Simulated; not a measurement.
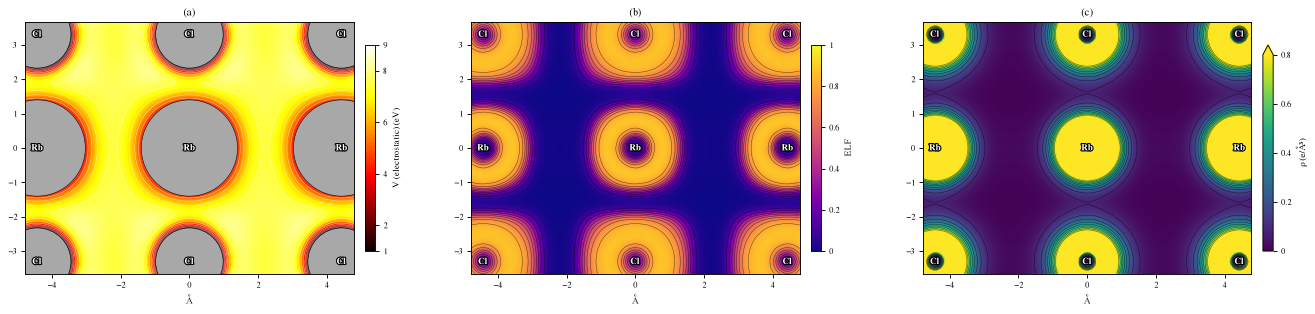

*RbCl. (a) electrostatic potential energy of an electron; (b) ELF; (c) valence charge density (pseudo) on the (100) plane of the conventional cell. Grey discs cover the atomic cores in the potential map.*

Space group I4/mmm; started from the rocksalt prototype, which need not be the ambient phase; changed on purpose from its base cell (biaxial xy strain -5.3%); computed pressure about 3 GPa in this cell.

All numbers below come from DFT, PBE, plane waves, PAW.

The density is the valence pseudo-density of a PAW calculation; it isn't the true density close to the nuclei.

```xyz
4
Lattice="3.1303 -3.1303 0.0000 3.1303 3.1303 0.0000 0.0000 0.0000 6.6116" Properties=species:S:1:pos:R:3 pbc="T T T"
Rb    0.0000    0.0000    0.0000
Rb    3.1303    0.0000    3.3058
Cl    3.1303    0.0000    0.0000
Cl    0.0000    0.0000    3.3058
```

Q: Read the bonding off the picture.

A:
- The plane passes through Rb and Cl nuclei.
- Rb–Cl (3.31 Å): ρ at the midpoint is about 0.08 e/Å³; the ELF is about 0.05 at the midpoint: a closed-shell, largely ionic contact.
- Between the atoms the lowest density in this plane is 0.005 e/Å³.
- The features right at Rb lie inside the PAW spheres, where the map follows smoothed inner orbitals and isn't to be read closely.
- Outside the cores the potential energy rises away from the atoms and is highest about 1.6 Å from the nearest atoms; its zero is arbitrary.

The PBE single point behind this (2 atoms in its input) took 1.5 s (wall time) on 4 threads of Arm Neoverse N1, with a peak memory of 0.31 GiB. Command: `dft run input.yaml --threads 4 --pin off --max-ram 3686MiB --backend cpu --events-out ev --progress --plain --runs-dir out`. The host was shared, so the time is rough. The program was a development build.
